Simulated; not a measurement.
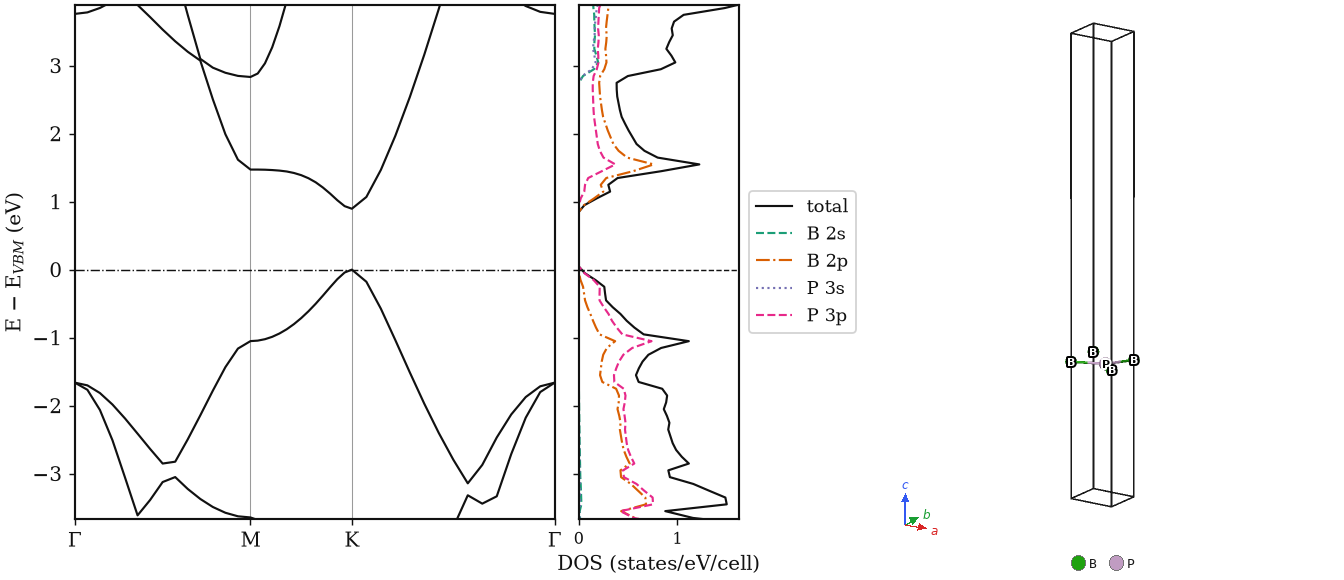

Band structure and density of states, beside the structure. Energies are counted from the top of the valence band. The partial curves are projected on Löwdin-orthogonalised atomic shells.

The material is BP (sheet), 2 atoms in the cell.

Level of theory: DFT PBE, scalar-relativistic, plane waves, PAW, no spin polarisation, 12×12×1 k mesh, 420 eV cutoff, Gaussian smearing of 0.02 eV.

Question: Is there a gap? Give its size, its kind and where the band edges lie.

Answer: The bands leave a gap. The gap along this path is 0.90 eV and direct: both edges lie at K.

Question: What are the direct gaps at M and K?

Answer: The direct gaps are 2.52 eV at M and 0.90 eV at K.

The structure is an invented one, so it need not be a known or stable phase.

Cost: the PBE single point behind this (2 atoms in its input) took 66 s (wall time) on one thread of Arm Neoverse V1, with a peak memory of 0.44 GiB. The host was shared with other jobs. The program was a development build.
